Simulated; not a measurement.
Sc12H: several calculations on one system

**1. Relaxation**

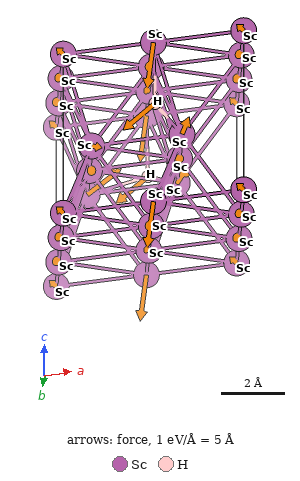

Starting geometry of a defect cell of composition Sc12H with the computed forces as orange arrows. A ball-and-stick model of the cell of the calculation, seen from a free direction.

It is an interstitial H in hcp Sc. The run prepares the start of a later molecular dynamics calculation, from a guessed geometry.

Method: DFT PBEsol, scalar-relativistic, plane waves, PAW.

The input:
```yaml
accuracy: low
crystal:
  lattice:
    - [6.62, 0.0, 0.0]
    - [-4.965, 8.599632, 0.0]
    - [0.0, 0.0, 5.27614]
  atoms:
    - { symbol: Sc, position: [0.0, 0.0, 0.0] }
    - { symbol: Sc, position: [0.1666667, 0.2222222, 0.5] }
    - { symbol: Sc, position: [0.0, 0.3333333, 0.0] }
    - { symbol: Sc, position: [0.1666667, 0.5555556, 0.5] }
    - { symbol: Sc, position: [0.0, 0.6666667, 0.0] }
    - { symbol: Sc, position: [0.1666667, 0.8888889, 0.5] }
    - { symbol: Sc, position: [0.5, 0.0, 0.0] }
    - { symbol: Sc, position: [0.6666667, 0.2222222, 0.5] }
    - { symbol: Sc, position: [0.5, 0.3333333, 0.0] }
    - { symbol: Sc, position: [0.6666667, 0.5555556, 0.5] }
    - { symbol: Sc, position: [0.5, 0.6666667, 0.0] }
    - { symbol: Sc, position: [0.6666667, 0.8888889, 0.5] }
    - { symbol: H, position: [0.5081734, 0.0009388, 0.6159644] }
basis:
  ecutwfc: 420.0
kpoints:
  mp_grid: { grid: [2, 1, 2] }
hamiltonian:
  xc: pbesol
scf:
  occupations: { method: fermi_dirac, width: 0.15 }
  lower_state_search: "off"
relax:
  f_tol: 0.08
  max_steps: 25
  adjacent_minimum: "off"
```

Command:
```bash
dft run input.yaml --threads 1 --pin off --max-ram 3072MiB --backend cpu --events-out ev --progress --plain --runs-dir out
```

Is this structure relaxed? If not, where do the atoms go?

Answer. It isn't relaxed: the largest force vector, on Sc7, is 0.31 eV/Å. The final displacements follow the starting forces only in part (cosine between the two patterns 0.76). The energy falls by 34.7 meV per cell of the calculation in 2 accepted moves (3 points after the start). The largest force component left free by the constraints goes from 0.3 to 0.04 eV/Å. The line search rejected the trial step at point 1 of the run, counted from 0. The largest move is that of H13, 0.099 Å roughly along −c. Largest moves by element: H 0.099 Å, Sc 0.080 Å. The cell doesn't change. Some distances before and after: Sc7–Sc12 3.258 → 3.367 Å, Sc6–Sc7 3.258 → 3.175 Å, Sc7–Sc8 3.258 → 3.332 Å, Sc7–Sc8 (another image) 3.258 → 3.193 Å. Bond angles that change, for instance: Sc6–H13–Sc8 109.6° → 114.0°, Sc7–H13–Sc8 108.0° → 104.5°, Sc7–H13–Sc12 109.2° → 105.9°.

Limits of the set-up: the k-point mesh may be coarse for a cell with partly filled bands; the program's low-accuracy preset was used; the periodic images lie only 5.3 Å apart, so the values are limited by the cell's size.

**2. Dynamics**

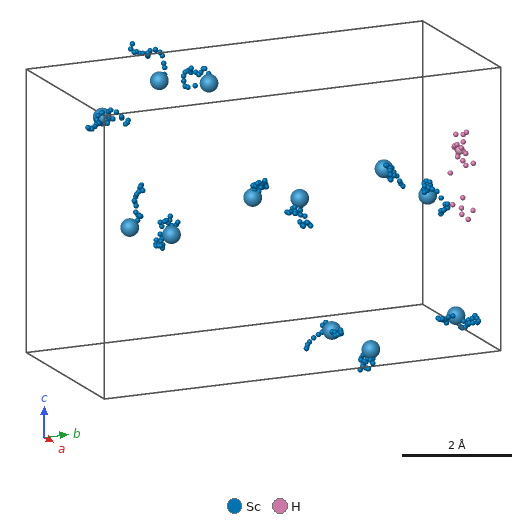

Molecular dynamics of Sc with an interstitial H (13 atoms in the cell), 300 fs long. It starts from the last geometry of an earlier run, with fresh velocities. Dots mark each atom's position at evenly spaced times, in the colour of its element; spheres stand at the starting positions. Seen slightly off an axis in the simulation cell.

All numbers below come from DFT PBEsol, scalar-relativistic, plane waves, PAW. Settings: plane-wave cutoff 420 eV; k-point mesh 2 × 1 × 2; Fermi-Dirac smearing 0.15 eV; low-accuracy preset; Langevin thermostat (NVT); set temperature 1260 K; time step 1.5 fs; friction 0.05 per fs.

Input
```yaml
accuracy: low
crystal:
  lattice:
    - [6.62, 0.0, 0.0]
    - [-4.965, 8.599632, 0.0]
    - [0.0, 0.0, 5.27614]
  atoms:
    - { symbol: Sc, position: [-0.05783137, 0.00590802, -0.01530771] }
    - { symbol: Sc, position: [0.19926594, 0.22172812, 0.43611631] }
    - { symbol: Sc, position: [0.06294066, 0.32323576, -0.08556238] }
    - { symbol: Sc, position: [0.13452927, 0.54480579, 0.47633539] }
    - { symbol: Sc, position: [-0.00638014, 0.67363281, 0.0591184] }
    - { symbol: Sc, position: [0.14430751, 0.87410818, 0.52334579] }
    - { symbol: Sc, position: [0.46021457, -0.00637174, 0.03624027] }
    - { symbol: Sc, position: [0.70926716, 0.22663992, 0.49364891] }
    - { symbol: Sc, position: [0.57779697, 0.34722529, -0.01368629] }
    - { symbol: Sc, position: [0.6613123, 0.55958797, 0.5576579] }
    - { symbol: Sc, position: [0.47727467, 0.67721627, 0.04071383] }
    - { symbol: Sc, position: [0.64134565, 0.88639277, 0.50901767] }
    - { symbol: H, position: [0.48445088, -0.00115404, 0.62506772] }
basis:
  ecutwfc: 420.0
kpoints:
  mp_grid: { grid: [2, 1, 2] }
hamiltonian:
  xc: pbesol
scf:
  occupations: { method: fermi_dirac, width: 0.15 }
  lower_state_search: "off"
  max_iter: 91
md:
  timestep: 1.5
  n_steps: 200
  ensemble: nvt_langevin
  temperature: 1260.0
  initial_velocities: maxwell_boltzmann
  seed: 740262
  friction: 0.05
```

Launched with:
```bash
dft run input.yaml --threads 1 --pin off --max-ram 3072MiB --backend cpu --events-out ev --progress --plain --runs-dir out
```

Question: How do the atoms move?

Answer: In the second half of the run the atoms are, in the root-mean-square, this far from where they began (common drift taken out): H 0.69 Å, Sc 0.46 Å. Against the typical shortest distance between atoms in the first frame, about 3.0 Å these are wide excursions, but the first-neighbour bonds of the start all hold: the network flexes, or its layers or units shift against each other, without breaking. The time step of 1.5 fs is long for the fastest vibrations here (lightest element hydrogen).

Limits of the set-up: the k-point mesh may be coarse for a cell with partly filled bands; the program's low-accuracy preset was used; the periodic images lie only 5.3 Å apart, so the values are limited by the cell's size.

**3. Energy conservation**

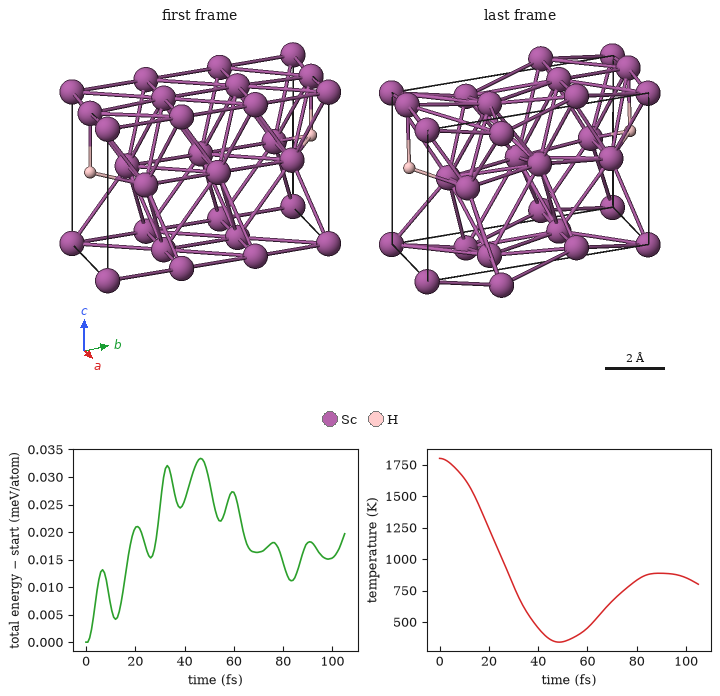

A Born-Oppenheimer molecular dynamics run of Sc with an interstitial H (13 atoms in the cell), 105 fs long. Style: ball-and-stick. Shown: the simulation cell, slightly off an axis. Bonds to atoms that aren't drawn are left out.

Level of theory: DFT PBEsol, scalar-relativistic, plane waves, PAW. Set-up: plane-wave cutoff 420 eV; k-point mesh 2 × 1 × 2; Fermi-Dirac smearing 0.15 eV; low-accuracy preset; constant energy (NVE); velocities drawn for 1800 K; time step 0.75 fs.

> Check the integration.

The total energy stays between 0 and 0.033 meV per atom of its start. A straight-line fit has a slope that amounts to +0.0035 meV per atom over 105 fs (under 0.1 % of the mean kinetic energy), and the ripple about it is under 0.1 % of the kinetic energy's fluctuation. With a drift under 2 % and a ripple under 7 %, the integration is accurate. The mean temperature in the second half is 717 K (standard deviation 178 K). The first frame carries almost no forces, so kinetic energy first flows into potential energy: the temperature drops from 1800 to 340 K within 49 fs, and without a thermostat its mean stays below the start. The potential energy still changes at the end, so equilibrium isn't shown. The potential energy in the second half lies on average 129 meV per atom above the first frame.

Limits of the set-up: the k-point mesh may be coarse for a cell with partly filled bands; the program's low-accuracy preset was used; the periodic images lie only 5.3 Å apart, so the values are limited by the cell's size.

The run took 6.3 min on 1 thread of Intel(R) Xeon(R) Platinum 8488C (Sapphire Rapids), with other jobs on the host, peak memory 0.76 GiB.
